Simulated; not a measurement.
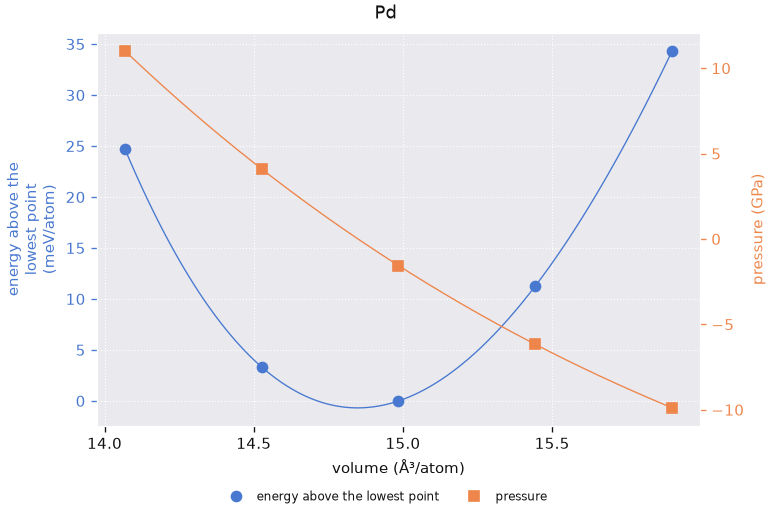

Computed with a development build: equation of state of a cubic crystal from periodic Kohn-Sham density functional theory without spin, third-order Birch-Murnaghan fit to the free energies; pressure corrected for the finite basis. Level: HSE06.

structure type fcc; atoms in cell 1; space group number 225; lattice centring face-centred primitive; k mesh 6×6×6; occupation method Fermi–Dirac; occupation width 0.1 eV; wave cutoff 420 eV; datasets soft-1 PAW; density tolerance 1e-10 eV; bands 13; density cutoff ratio 4; search for lower states default; exchange singularity regularized.

**Figure.** Energy above the lowest point and pressure against volume for Pd, space group Fm-3m (No. 225) (one of a set of cubic test structures, which need not be the stable phase).

A third-order Birch–Murnaghan fit gives V0 = 14.85 Å³/atom, B0 = 176 GPa and B′ = 5.9. The energy above the lowest point is 24.8 meV/atom at volume 14.07 Å³/atom and 34.4 meV/atom at 15.90 Å³/atom; the lowest computed point is at volume 14.98 Å³/atom (0.0 meV/atom). The pressure falls from 11.0 GPa at volume 14.07 Å³/atom to −9.9 GPa at 15.90 Å³/atom, and changes sign near 14.86 Å³/atom.

Note: coarse k-mesh, values are not converged in k; no spin polarisation, a magnetic state may lie lower.
